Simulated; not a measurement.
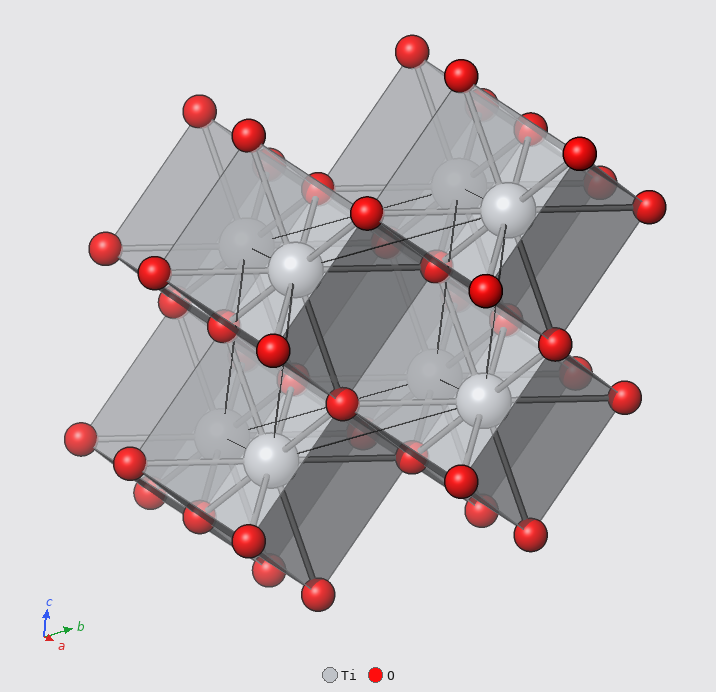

The image is a polyhedral drawing of a crystal, viewed slightly off an axis. The parallelepiped is the simulation cell. Some neighbours outside the box are added.

Here is the input:
```yaml
crystal:
  lattice:
    - [0.0, 2.4207955305, 2.4207955305]
    - [2.4207955305, 0.0, 2.4207955305]
    - [2.4207955305, 2.4207955305, 0.0]
  atoms:
    - { symbol: Ti, position: [0.0, 0.0, 0.0] }
    - { symbol: O, position: [0.25, 0.25, 0.25] }
    - { symbol: O, position: [0.75, 0.75, 0.75] }
kpoints:
  mp_grid: { grid: [6, 6, 6] }
  band_path:
    path:
      - [0.0, 0.0, 0.0]
      - [0.5, 0.0, 0.5]
      - [0.625, 0.25, 0.625]
      - [0.375, 0.375, 0.75]
      - [0.5, 0.5, 0.5]
      - [0.5, 0.25, 0.75]
      - [0.0, 0.5, 0.5]
    npoints: 1
hamiltonian:
  xc: hse06
scf:
  occupations: { method: fixed }
  n_extra_bands: 4
output:
  forces: true
  stress: true
  eigenvalues: true
```
Run as:
```sh
dft run input.yaml --threads 4 --pin off --max-ram 4608MiB --backend cpu --events-out ev --progress --plain --runs-dir out
```

Theory: DFT, HSE06, plane waves, PAW. Numerical settings: a cutoff energy of 420 eV, Brillouin-zone sampling on a 6×6×6 mesh, no spin polarisation.

Metal or not?

Answer. A semiconductor at this level, with a gap of 2.58 eV, indirect; the smallest direct gap is 3.27 eV.

State the hydrostatic pressure.

Answer. The computed pressure is -11.6 GPa (stretched: it would shrink).

It goes back to a structure type filled with these elements by a generator (whether the compound takes this form wasn't checked). The cell was then strained or its atoms displaced on purpose. The program was used for an electronic-structure calculation on it.

At this level of theory the cell isn't at rest (stretched, at -12 GPa), so its distances can differ from those at equilibrium, the more so the softer the solid.

The HSE06 single point behind this (3 atoms in its input) took 17 s of wall time on 4 threads of Arm Neoverse V2, with a peak memory of 0.87 GiB. The host was shared, so the time is rough. The program was a development build.
